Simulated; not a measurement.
System: Ba₈Ti₈NO₂₃ (cell with a defect).

Input file:

```
crystal:
  lattice:
    - [8.012, 0.0, 0.0]
    - [0.0, 8.012, 0.0]
    - [0.0, 0.0, 8.012]
  atoms:
    - { symbol: Ba, position: [0.25, 0.2516441285, 0.2516441285] }
    - { symbol: Ba, position: [0.25, 0.2516441285, 0.7483558715] }
    - { symbol: Ba, position: [0.25, 0.7483558715, 0.2516441285] }
    - { symbol: Ba, position: [0.25, 0.7483558715, 0.7483558715] }
    - { symbol: Ba, position: [0.75, 0.2498220203, 0.2498220203] }
    - { symbol: Ba, position: [0.75, 0.2498220203, 0.7501779797] }
    - { symbol: Ba, position: [0.75, 0.7501779797, 0.2498220203] }
    - { symbol: Ba, position: [0.75, 0.7501779797, 0.7501779797] }
    - { symbol: Ti, position: [-0.0005106286, 0.0, 0.0] }
    - { symbol: Ti, position: [0.0001640788, 0.0, 0.5] }
    - { symbol: Ti, position: [0.0001640788, 0.5, 0.0] }
    - { symbol: Ti, position: [-0.0010177034, 0.5, 0.5] }
    - { symbol: Ti, position: [0.5005106286, 0.0, 0.0] }
    - { symbol: Ti, position: [0.4998359212, 0.0, 0.5] }
    - { symbol: Ti, position: [0.4998359212, 0.5, 0.0] }
    - { symbol: Ti, position: [0.5010177034, 0.5, 0.5] }
    - { symbol: "N", position: [0.25, 0.0, 0.0], spin: 1.0 }
    - { symbol: O, position: [0.25, 0.0, 0.5] }
    - { symbol: O, position: [0.25, 0.5, 0.0] }
    - { symbol: O, position: [0.25, 0.5, 0.5] }
    - { symbol: O, position: [0.75, 0.0, 0.0] }
    - { symbol: O, position: [0.75, 0.0, 0.5] }
    - { symbol: O, position: [0.75, 0.5, 0.0] }
    - { symbol: O, position: [0.75, 0.5, 0.5] }
    - { symbol: O, position: [-4.37978e-05, 0.2512221233, 0.0] }
    - { symbol: O, position: [-0.0002594226, 0.250301285, 0.5] }
    - { symbol: O, position: [-4.37978e-05, 0.7487778767, 0.0] }
    - { symbol: O, position: [-0.0002594226, 0.749698715, 0.5] }
    - { symbol: O, position: [0.5000437978, 0.2512221233, 0.0] }
    - { symbol: O, position: [0.5002594226, 0.250301285, 0.5] }
    - { symbol: O, position: [0.5000437978, 0.7487778767, 0.0] }
    - { symbol: O, position: [0.5002594226, 0.749698715, 0.5] }
    - { symbol: O, position: [-4.37978e-05, 0.0, 0.2512221233] }
    - { symbol: O, position: [-4.37978e-05, 0.0, 0.7487778767] }
    - { symbol: O, position: [-0.0002594226, 0.5, 0.250301285] }
    - { symbol: O, position: [-0.0002594226, 0.5, 0.749698715] }
    - { symbol: O, position: [0.5000437978, 0.0, 0.2512221233] }
    - { symbol: O, position: [0.5000437978, 0.0, 0.7487778767] }
    - { symbol: O, position: [0.5002594226, 0.5, 0.250301285] }
    - { symbol: O, position: [0.5002594226, 0.5, 0.749698715] }
magnetization:
  spin_polarized: true
kpoints:
  mp_grid: { grid: [3, 3, 3] }
scf:
  occupations: { method: fermi_dirac, width: 0.01 }
hamiltonian:
  xc: r2scan
  pseudopotentials: { kind: paw }
output:
  forces: true
  stress: true
  populations: true
  efg:
    quadrupole_moments_barn: { Ba: 0.236, Ti: 0.247, "N": 0.02044, O: -0.02558 }
    contact_densities: true
  write_density: true
  write_potential: true
  elf: true
  volumetric_format: npy
```

Command:

```sh
dft run input.yaml --threads 4 --pin off --max-ram 8192MiB --backend cpu --events-out ev --progress --plain --runs-dir out
```

Spin-polarised.

The calculation used DFT, r2SCAN, plane-wave PAW, default files, scalar-relativistic.

Predict the valence pseudo-density, electron localisation function and spin density between the atoms.

Ti–O (2.00 Å): ρ is about 0.63 e/Å³ halfway; the ELF peaks at about 0.80 in the valence shell of O, 0.6 Å from its nucleus, and is about 0.15 at the midpoint (no localised pair shows between them).
Ti–N (2.01 Å): ρ is about 0.72 e/Å³ halfway; the ELF peaks at about 0.85 in the valence shell of N, 0.6 Å from its nucleus, and is about 0.30 at the midpoint: no shared electron pair shows on this line.
Ba–O (2.81 Å): ρ at the midpoint is about 0.2 e/Å³; the ELF is about 0.10 at the midpoint (a largely ionic contact).
Ba–N (2.85 Å): ρ is about 0.19 e/Å³ halfway; the ELF is about 0.10 at the midpoint; a closed-shell, largely ionic contact.
The spin density sits on N: +0.6 μB in one cell of 40 atoms: a single local moment. The cell of the calculation (40 atoms) carries 1.0 μB of net spin moment.

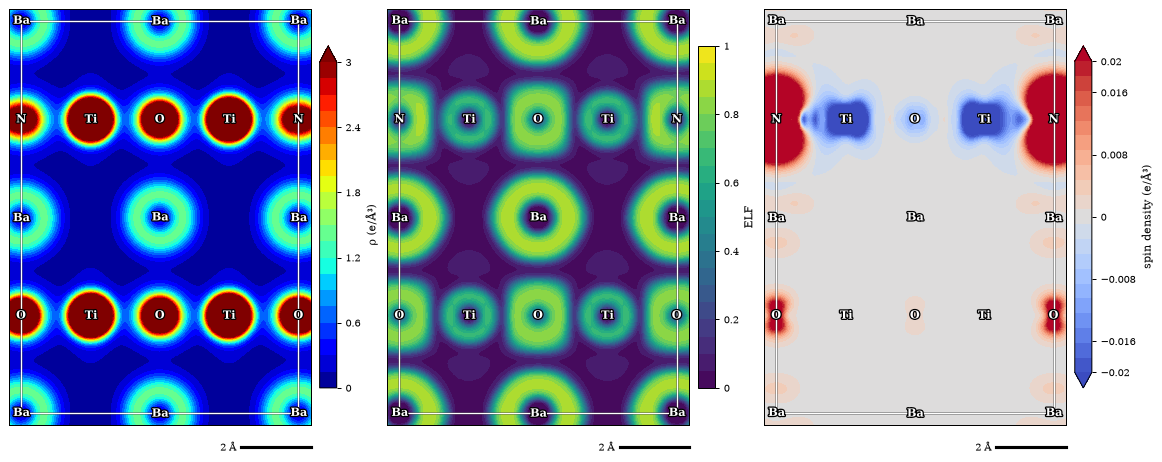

Computed valence pseudo-density, electron localisation function and spin density on the (011) plane of the calculation cell, in this order. 

In a PAW calculation such maps are meaningful between the atoms, not at the nuclei.

The run behind this (40 atoms in its input) needed 73 s of wall time on 4 threads of Intel Xeon 6975P-C (Granite Rapids), with a peak memory of 4.3 GiB. The host was shared, so the time is rough. The program was a development build.
